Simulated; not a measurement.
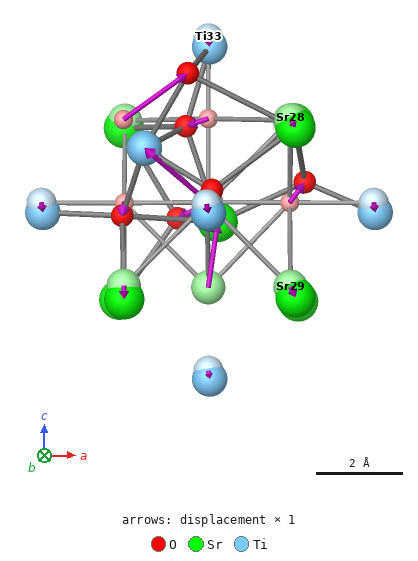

This is a relaxation of a defect cell of composition O₂₄Sr₈Ti₈. The starting structure is drawn faded, the final one solid; purple arrows show the displacements, at their true length.

Style: ball-and-stick. Shown: the atoms within 4.2 Å of the atom that moves most (axes of the cell of the calculation (origin shifted)), along the b axis.

Level of theory: DFT, PBEsol, PAW, plane waves. (plane-wave cutoff 420 eV; k-point mesh 1 × 1 × 1; mesh shifted by (0.25, 0.25, 0.25); no spin polarisation; atoms relaxed in a fixed cell; force threshold 0.03 eV/Å; at most 80 steps)

What did the optimiser do to the structure, and how much energy did it gain?

Over 26 geometry steps the energy falls by 23.046 eV per cell of the calculation. Largest force component: 15 eV/Å at the start, 0.021 eV/Å at the end. The largest move is that of a Ti atom, 2.45 Å along [−1 −1 1]. Largest moves by element: Ti 2.45 Å, O 1.90 Å, Sr 1.57 Å. The cell stays as it was. Near-neighbour distances that change, for instance: Sr–Ti 3.380 → 6.224 Å, O–Ti 1.907 → 4.178 Å, O–Ti 1.988 → 4.188 Å, Sr–Ti 1.955 → 3.690 Å. New near contacts form: O–Sr (3.89 → 2.90 Å), O–Sr (3.93 → 2.83 Å), O–Sr (3.95 → 2.37 Å), O–Ti (3.37 → 2.10 Å). Near contacts open: O–Ti (1.91 → 4.18 Å), O–Ti (1.99 → 4.19 Å). Among the angles between lasting bonds that change: Ti–O–Ti 179.8° → 111.6°, Ti–O–Ti 179.4° → 111.3°, Ti–O–Ti 177.9° → 111.7°. Cost: 17 s on 1 × NVIDIA GB300 Max-Q with 8 threads of Arm Neoverse-V2, peak memory 1.9 GiB.

Limits of the set-up: the periodic images lie only 7.8 Å apart, so the values are limited by the cell's size.
